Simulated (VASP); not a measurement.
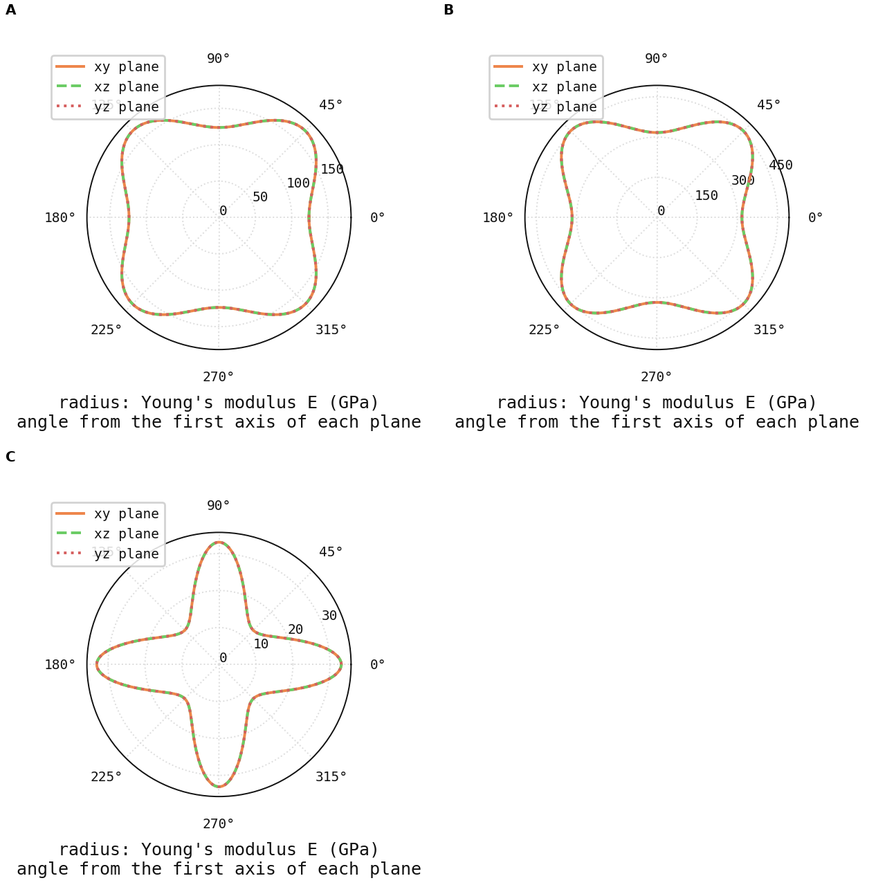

Each panel shows the Young's modulus as a function of direction in the xy, xz and yz planes for one of these solids: RbBr, Fm-3m (No. 225), 40.1 Å³/atom; Si, Fd-3m (No. 227), 18.7 Å³/atom; SiC, F-43m (No. 216), 10.3 Å³/atom.

Calculation (VASP 6.6.1): plane-wave DFT, no spin polarisation; elastic constants in Voigt order on the axes of the given cell. Level: PBEsol.

Which panel belongs to which solid?

Answer. A is Si (E along x, y, z: 124, 124, 124 GPa); B is SiC (E along x, y, z: 317, 317, 317 GPa); C is RbBr (E along x, y, z: 33.1, 33.1, 33.1 GPa).

On the elastic constants: by a convention, VASP's IBRION = 6 tables leave the cell's pressure out of the nine constants of the upper-left block (C11, C12, …, C33), while the moduli follow from the slopes of stress against strain, which include it. So each cell's pressure (negative under tension) was added to those nine before the moduli were worked out and drawn: Si, 7.9 GPa; SiC, 0.01 GPa; RbBr, 0.04 GPa.

Cost: 3 timed runs behind this (PBEsol elastic-constant; inputs of 2 atoms) took 2.7 to 16 min of wall time each, on one MPI rank of Intel Xeon Platinum 8375C (Ice Lake) or Intel Xeon Platinum 8488C (Sapphire Rapids). Launch command: `mpirun -np 1 vasp_std > vasp.out`. The hosts were shared with other jobs.
